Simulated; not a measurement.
System: CoO, space group Pm-3m (No. 221) (cell built by us, not taken from a database).

The given structure:
```xyz
2
Lattice="2.6613 0.0000 0.0000 0.0000 2.6613 0.0000 0.0000 0.0000 2.6613" Properties=species:S:1:pos:R:3 pbc="T T T"
Co    0.0000    0.0000    0.0000
O     1.3306    1.3306    1.3306
```

Input of one of the runs behind the figure:
```
crystal:
  lattice:
    - [2.6612513074, 0.0, 0.0]
    - [0.0, 2.6612513074, 0.0]
    - [0.0, 0.0, 2.6612513074]
  atoms:
    - { symbol: Co, position: [0.0, 0.0, 0.0], spin: 3.0 }
    - { symbol: O, position: [0.5, 0.5, 0.5] }
basis:
  ecutwfc: 420
kpoints:
  mp_grid: { grid: [10, 10, 10] }
hamiltonian:
  xc: pbe
  hubbard: { sites: [{ species: Co, l: d, u_eff: 3.32 }] }
scf:
  occupations: { method: gaussian, width: 0.02 }
output:
  forces: true
  stress: true
  eigenvalues: true
  populations: true
magnetization:
  spin_polarized: true
relax:
  adjacent_minimum: "off"
  f_tol: 0.01
  max_steps: 60
  cell: { stress_tol: 0.05 }
```

Command:
```bash
dft run input.yaml --threads 1 --pin off --max-ram 2560MiB --backend cpu --events-out ev --progress --plain --runs-dir out
```

Computed with an electronic-structure code: several magnetic starts of one crystal ranked with cell and atoms relaxed in each order, signs over the magnetic atoms (u up, d down), a propagation vector with a half doubling the cell with reversed moments; plane-wave DFT of a periodic cell, U on orthogonalised atomic d orbitals. Level: PBE. Hubbard U_eff: Co 3.32 eV.

| setting | value |
| --- | --- |
| cell charge | 0 e |
| exact exchange fraction | 0 |
| dispersion correction | none |
| potentials | PAW default |
| wave cutoff | 420 eV |
| k mesh | 10x10x10 |
| occupation rule | Gaussian |
| occupation width | 0.02 eV |

The k mesh is that of the cell as given; doubled cells use half as many points along the doubled vectors; key: 1 = non-magnetic; 2 = ferromagnetic; 3 = antiferromagnetic doubled q=(0 0 1/2).

What does the calculation give for the energy above the lowest of each magnetic start?

Among these starts the lowest is no. 3; the next, no. 2, is 58 meV/atom higher. In rising order: no. 3 (0), no. 2 (58), no. 1 (1289), in meV/atom. The largest site moment, in μB, is 0.000 for no. 1, 2.614 for no. 2 and 2.542 for no. 3. The final order is non-magnetic for no. 1, ferromagnetic for no. 2 and antiferromagnetic for no. 3.

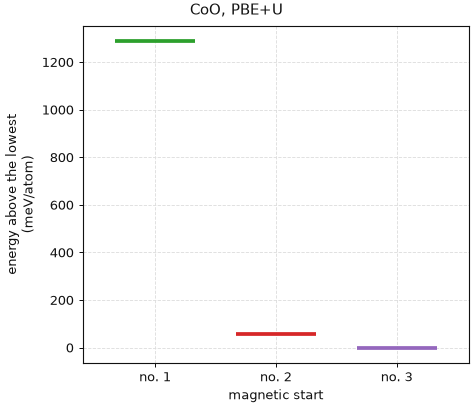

Note: filled bands differ between k-points; the state may not be the lowest.

Timing: 3 timed runs behind this (PBE+U cell relaxation; inputs of 2 to 4 atoms) needed 4.6 to 21 s of wall time each, on one thread of AMD EPYC 9R45 (Zen 5). The hosts were shared, so the times are rough. The program was a development build.
